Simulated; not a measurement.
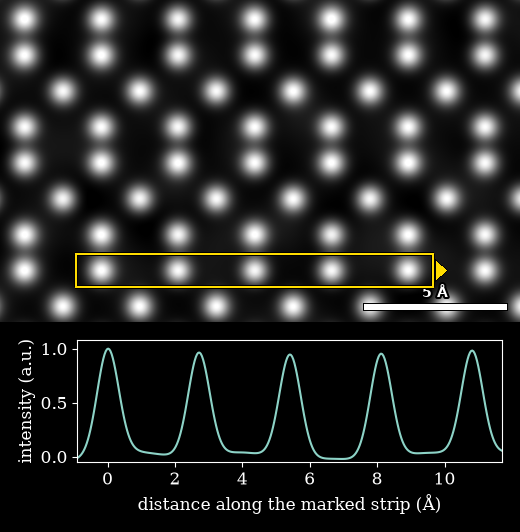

Dark-field STEM-like image of Ir (P6/mmm, No. 191) along [100]. The image is simulated as a sum over atoms of Z^1.8, blurred by a 0.75 Å probe (no channelling). The probe carries 15 % of its weight in a tail 2.5 times as wide. The speckle of an amorphous layer was added. Atomic positions: coordinates from a relaxation with DFT, PBE, plane waves (420 eV) with PAW, scalar-relativistic; the starting structure was generated, so it need not be a known form of this composition.

```cif
data_structure
_symmetry_space_group_name_H-M 'P 1'
_symmetry_Int_Tables_number 1
_cell_length_a 4.3788
_cell_length_b 4.3788
_cell_length_c 2.7022
_cell_angle_alpha 90.000
_cell_angle_beta 90.000
_cell_angle_gamma 120.000
_cell_volume 44.87
loop_
_atom_site_label
_atom_site_type_symbol
_atom_site_fract_x
_atom_site_fract_y
_atom_site_fract_z
_atom_site_occupancy
Ir1 Ir 0.00000 0.00000 0.00000 1
Ir2 Ir 0.33333 0.66667 0.50000 1
Ir3 Ir 0.66667 0.33333 0.50000 1
```

The curve is the intensity along the marked strip, in the direction of its arrowhead, with zero distance at the first column. Brightness is counted from the darkest point of the image.

### Assign the peaks of the line profile.

| position (Å) | atoms per repeat along the beam | height (% of the highest) |
| --- | --- | --- |
| 0.0 | 1 Ir | 100 |
| 2.7 | 1 Ir | 100 |
| 5.4 | 1 Ir | 100 |
| 8.1 | 1 Ir | 100 |
| 10.8 | 1 Ir | 100 |

A run of the PBE relaxation behind this (3 atoms in its input) needed 46 s on 2 threads of Arm Neoverse V2, with a peak memory of 0.43 GiB. Launch command: `dft run input.yaml --threads 2 --pin off --max-ram 6144MiB --backend cpu --events-out ev --progress --plain --runs-dir out`. The host was shared, so the time is rough. The program was a development build.
